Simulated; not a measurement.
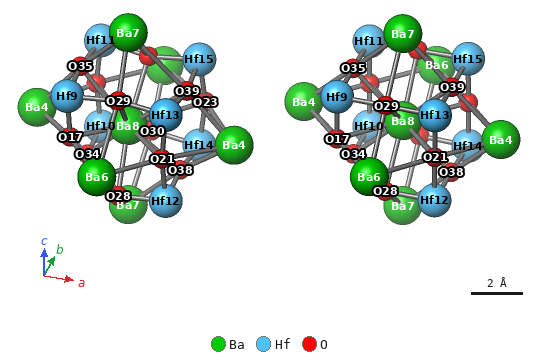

Two geometries of a defect cell of composition Ba8Hf7O24 (cell charge −4), drawn at one scale. One is the start of a relaxation, the other its converged end. Style: ball-and-stick. Shown: the atoms within 5.0 Å of the atom that moves most (axes of the cell of the calculation), from a free direction.

Method: DFT, PBEsol, PAW, plane waves. Set-up: plane-wave cutoff 420 eV; k-point mesh 1 × 1 × 1; mesh shifted by (0.25, 0.25, 0.25); no spin polarisation; atoms relaxed in a fixed cell; force threshold 0.03 eV/Å; at most 80 steps.

> Which geometry has the lower energy?

The left one is the relaxed one. The largest moves, 0.30 Å, are those of Ba atoms. By element the largest moves are Ba 0.30 Å, O 0.28 Å, Hf 0.05 Å. The lattice vectors keep their values. Some distances before and after: Ba–O 2.920 → 3.421 Å, Ba–O 2.958 → 3.402 Å, Ba–O 2.946 → 2.608 Å, Ba–O 2.933 → 3.260 Å. Over 5 geometry steps the energy falls by 4.257 eV per cell of the calculation. Largest force component: 3 eV/Å at the start, 0.019 eV/Å at the end. The run took 4.2 s on 1 × NVIDIA GB200 with 8 threads of Arm Neoverse-V2, peak memory 1.7 GiB.

Limits of the set-up: the periodic images lie only 8.3 Å apart, so the values are limited by the cell's size; the cell is charged, on a uniform background, and energies carry no finite-size correction.
